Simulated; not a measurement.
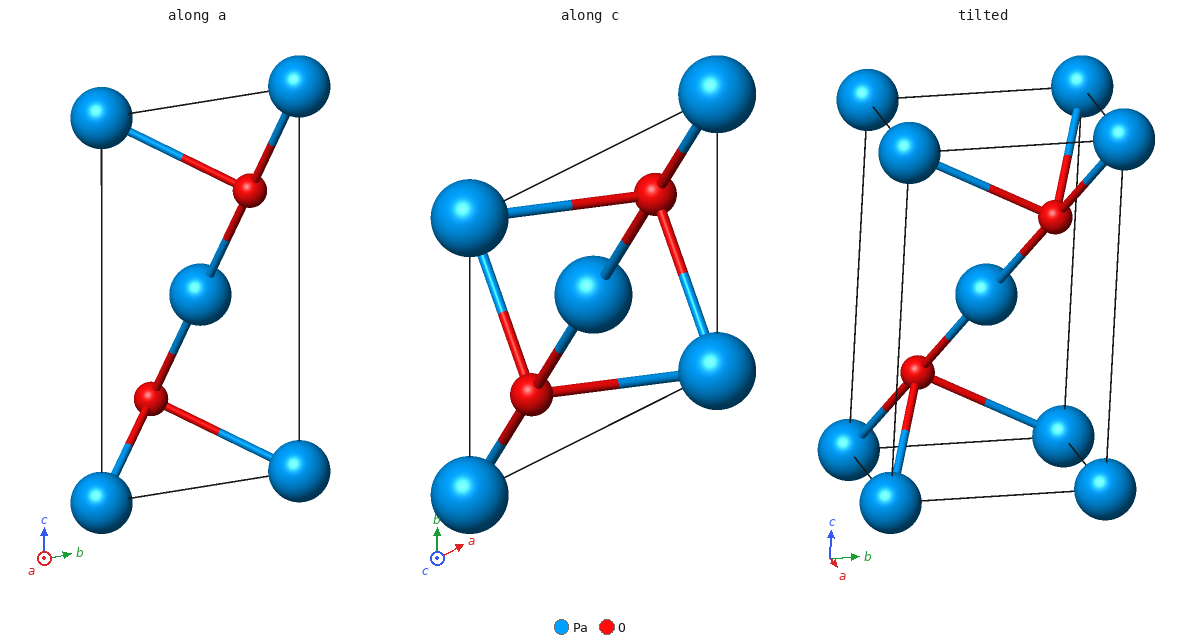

We look at a ball-and-stick model of the crystal along the a axis, along the c axis and slightly off an axis. Thin lines show the unit cell, with boundary atoms drawn in all their periodic places.

What ratio of elements does the structure have?

PaO. The cell holds 2 Pa, 2 O, counting shared atoms by their share.

Does the bonding give isolated units, chains, sheets or a framework?

The bonds build a three-dimensional framework.

If the small displacements are ignored, what structure is it?

Strictly the space group is C2/m (No. 12, within 0.01 Å). It is a distorted form of a face-centred cubic structure, space group Fm-3m (No. 225) within 0.25 Å: rock salt (NaCl type).

Provenance: a structure type known for this compound. It was relaxed at fixed volume with the program, DFT PBE+U, scalar-relativistic, plane waves, PAW.

Time and hardware: the PBE+U fixed-volume relaxation behind this (4 atoms in its input) took 5.5 min on 2 threads (processor not recorded). The program was a development build.
